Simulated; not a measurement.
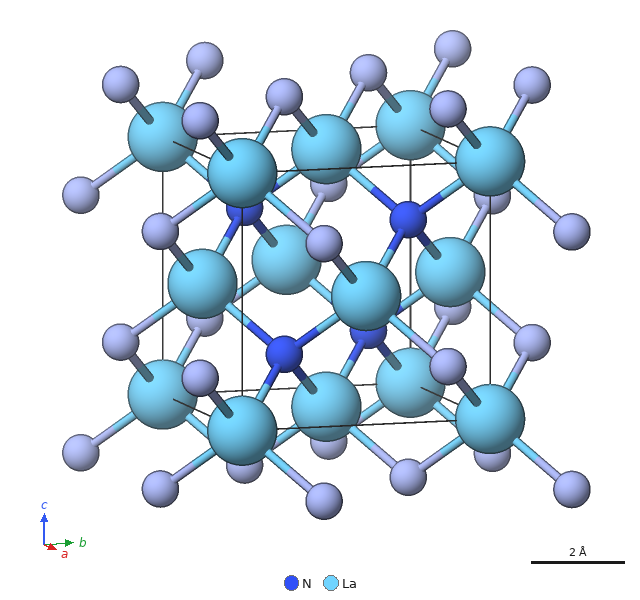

This ball-and-stick model is shown slightly off an axis. Lines trace the edges of the drawn cell (a repeat of the simulation cell). Bonded atoms from the next cells complete the picture, in fainter colours.

LaN, a = 5.578 Å, b = 5.605 Å, c = 5.605 Å, α = 90.00°, β = 90.00°, γ = 90.00°. Strictly the space group is I-4m2 (No. 119, within 0.01 Å). It is a distorted form of a face-centred cubic structure, space group F-43m (No. 216) within 0.25 Å: zinc blende (sphalerite type). Starting structure: a structure type filled with these elements by a generator (whether the compound takes this form wasn't checked). The cell was then strained or its atoms displaced on purpose. A calculation with the program used it as input.

This one geometry was computed with an electronic-structure code (DFT, plane waves, PAW) at three levels of theory: PBE, HSE06 and r2SCAN. It was relaxed with r2SCAN and then strained.

How does the band gap change with the level of theory?

PBE: a gap of 1.17 eV, indirect; r2SCAN: a gap of 1.51 eV, indirect; HSE06: a gap of 2.17 eV, indirect.

Collect the results in a table.

| level | cutoff (eV) | k-mesh of the run's cell | gap (eV) | pressure (GPa) |
| --- | --- | --- | --- | --- |
| PBE | 420 | 8×8×8 | 1.17 | 0.8 |
| HSE06 | 420 | 6×6×6 | 2.17 | -0.2 |
| r2SCAN | 500 | 8×8×8 | 1.51 | 0.4 |

Gaps are taken on the k-mesh, the band path or extra points of each run.

Wall-clock times with 2 atoms in the input: PBE single point, 4.4 s; r2SCAN single point, 8.8 s; HSE06 single point, 3.4 min. They ran on 4 threads (processor not recorded). Launch command: `dft run input.yaml --threads 4 --pin off --max-ram 3686MiB --backend cpu --events-out ev --progress --plain --runs-dir out`. This isn't a like-for-like benchmark. The program was a development build.
